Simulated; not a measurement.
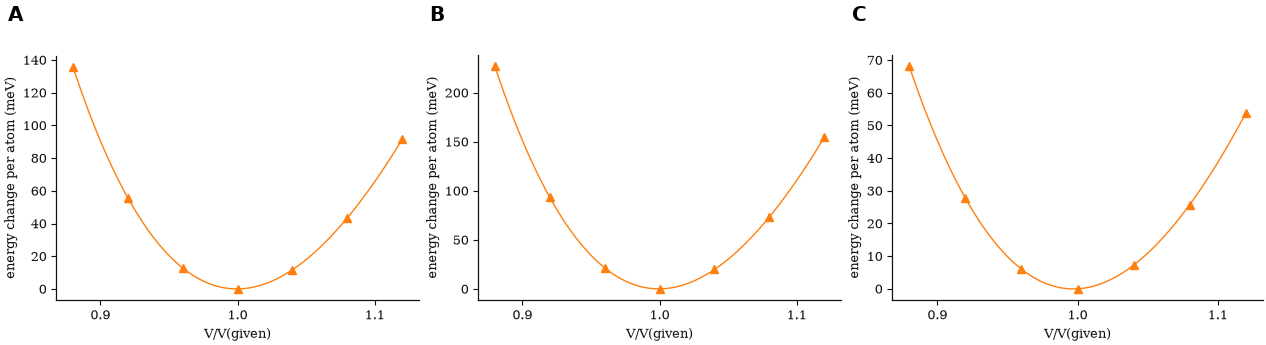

Each panel shows the energy change per atom against V/V(given) for one of these solids: Mn, Fd-3m (No. 227), 14.1 Å³/atom; Mo, P6_3/mmc (No. 194), 15.3 Å³/atom; Sc, P6/mmm (No. 191), 22.4 Å³/atom.

Computed with an electronic-structure code: plane-wave DFT, scalar-relativistic PAW made under PBE with cores redone for the functional, no dispersion; the given relaxed cell is scaled uniformly, energy at zero smearing counts from the unscaled cell, pressure at the given Fermi-Dirac smearing is positive in compression. Level: LDA, no spin polarisation.

> Which panel belongs to which solid?

A is Mn (energy change per atom from 0 meV to 136 meV, V0 14.08 Å³/atom, B0 174 GPa); B is Mo (energy change per atom from 0 meV to 227 meV, V0 15.27 Å³/atom, B0 269 GPa); C is Sc (energy change per atom from 0.00 meV to 68.09 meV, V0 22.29 Å³/atom, B0 59.9 GPa).

For Mn, limits of the calculation: held non-magnetic: a magnetic state may lie lower.

Timing: 21 timed runs behind this (inputs of 2 to 4 atoms) took 1.1 to 5.4 s of wall time each (median 1.9 s), on 2 threads of Arm Neoverse V1 (where recorded). Some hosts were shared, and the program was a development build.
